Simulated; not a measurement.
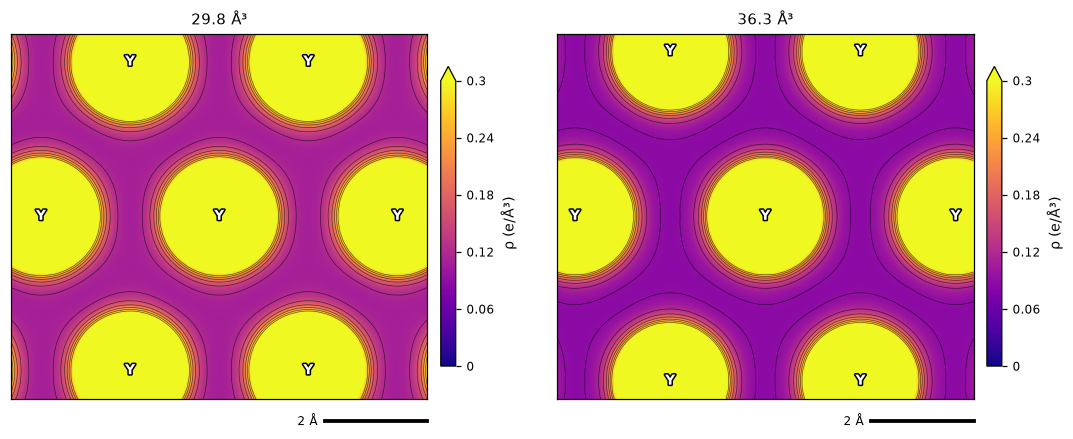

Y. The valence pseudo-density of cells scaled evenly to different volumes (given per atom above each panel), on the (100) plane of each (indices in the axes of the cell below), at one length scale and on one colour scale.

A generated structure, not necessarily the stable one; the program warned that a starting moment wasn't kept; spin-polarised, but the moments vanished.

These are results of DFT, PBE, plane waves (420 eV) with PAW, scalar-relativistic, not measurements.

The density is the valence pseudo-density of a PAW calculation; it isn't the true density close to the nuclei.

The largest cell:

```
CELL_PARAMETERS angstrom
0.00000 2.62879 2.62879
2.62879 0.00000 2.62879
2.62879 2.62879 0.00000
ATOMIC_POSITIONS crystal
Y 0.00000 0.00000 0.00000
```

| volume (Å³/atom) | Y–Y contact in the plane (Å) | ρ at its midpoint (e/Å³) | 
| --- | --- | --- |
| 29.84 | 3.482 | 0.109 | 
| 32.44 | 3.580 | ? | 
| 36.33 | 3.718 | 0.087 | 

### What values belong in the row with question marks?

Over the known rows ln ρ falls by 0.96 per Å of Y–Y distance (the line through the two), which gives 0.099 e/Å³ at 3.580 Å; the calculation gives 0.099 e/Å³.

Cost: 3 timed runs behind this needed 3.3 to 4.7 s of wall time each, on 2 threads of Arm Neoverse V2. Launch command: `dft run input.yaml --threads 2 --pin off --max-ram 6144MiB --backend cpu --events-out ev --progress --plain --runs-dir out`. The hosts were shared with other jobs. The program was a development build.
